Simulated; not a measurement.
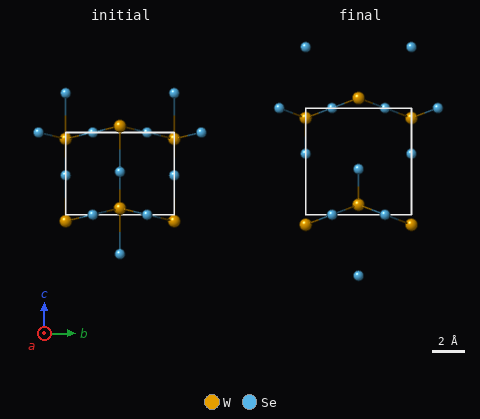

The structure of a crystal of WSe$_{3}$ (a generated structure, set up in P4/nmm) before (left) and after (right) a relaxation, at one scale.

A ball-and-stick model of the cell of the calculation, seen along the a axis.

Level of theory: DFT PBE, scalar-relativistic, plane waves, PAW. (plane-wave cutoff 420 eV; k-point mesh 6 × 6 × 8; occupations gaussian; smearing width 0.1 eV; no spin polarisation; cell and atoms relaxed; force threshold 0.01 eV/Å; at most 80 steps)

### Describe what moved and what it gained.

The largest moves relative to the cell, 0.63 Å, are those of Se atoms. By element the largest moves are Se 0.63 Å, W 0.10 Å. Cell: a = b 6.882 → 6.703 Å (−2.6 %), c 5.215 → 6.763 Å (+29.7 %). Volume +23.0 %. Some distances before and after: Se–W 2.905 → 4.498 Å, Se–W 2.311 → 2.265 Å, Se–W 2.468 → 2.453 Å. Near contacts open: Se–W (2.90 → 4.50 Å). Bond angles that change, for instance: Se–W–Se 160.9° → 150.1°, Se–W–Se 99.6° → 104.9°, Se–W–Se 88.4° → 86.2°. The space group stays P4/nmm (No. 129). The energy falls by 0.481 eV per cell of the calculation in 14 accepted moves (16 points after the start). The largest force component goes from 0.1 to 0.0024 eV/Å. The pressure goes from 0.04 to 0.00 GPa. At 2 points the geometry stayed and the basis and grid were re-selected for the new cell (energy shift of 28.0 meV per cell of the calculation at most each time). Cost: 19 min on 1 thread of Arm Neoverse V2, on a shared host, peak memory 1 GiB.
